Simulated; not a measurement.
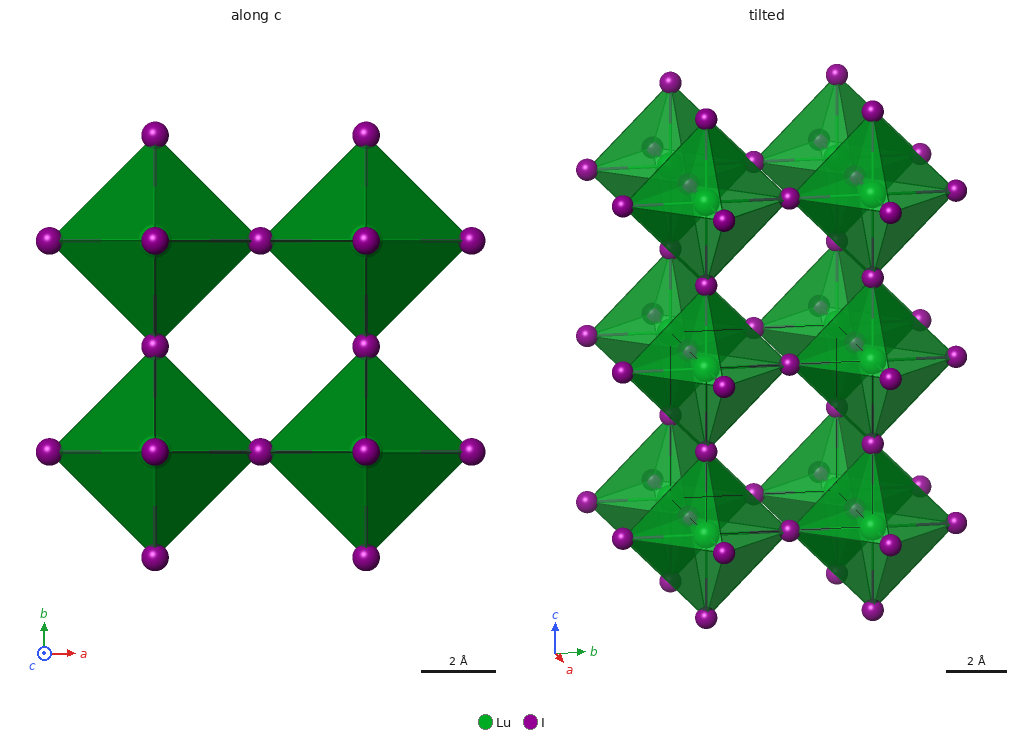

Drawn in the polyhedral manner and seen along the c axis and slightly off an axis. The solid box is one simulation cell, and 1×1×2 cells are shown. Some atoms of the next cells are drawn as well.

Input used:
```yaml
crystal:
  lattice:
    - [5.7644602846, 0.0, 0.0]
    - [0.0, 5.7644602846, 0.0]
    - [0.0, 0.0, 5.7644602846]
  atoms:
    - { symbol: Lu, position: [0.0, 0.0, 0.0] }
    - { symbol: I, position: [0.5, 0.0, 0.0] }
    - { symbol: I, position: [0.0, 0.0, 0.5] }
    - { symbol: I, position: [0.0, 0.5, 0.0] }
basis:
  ecutwfc: 420
  ecutrho_ratio: 4
kpoints:
  mp_grid: { grid: [6, 6, 6] }
hamiltonian:
  xc: pbesol
scf:
  occupations: { method: gaussian, width: 0.05 }
output:
  forces: true
  stress: true
  eigenvalues: true
```

Setup: unnamed code, DFT PBEsol, scalar-relativistic, plane waves, PAW; cutoff 420 eV, a 6×6×6 grid in reciprocal space, Gaussian smearing of 0.05 eV, no spin polarisation.

What does the calculation say: metal or gapped?

A semiconductor at this level, with a gap of 2.10 eV on the k-mesh (the true edges may lie between mesh points, so the gap can be somewhat smaller).

What is the computed pressure?

The computed pressure is 1.2 GPa (compressed: it would expand).

The initial geometry was a structure type filled with these elements by a generator (whether the compound takes this form wasn't checked). The cell was then strained or its atoms displaced on purpose. An electronic-structure calculation with the program was run on it.

Timing: the PBEsol single point behind this (4 atoms in its input) took 6.9 s of wall time on 4 threads (processor not recorded). The program was a development build.
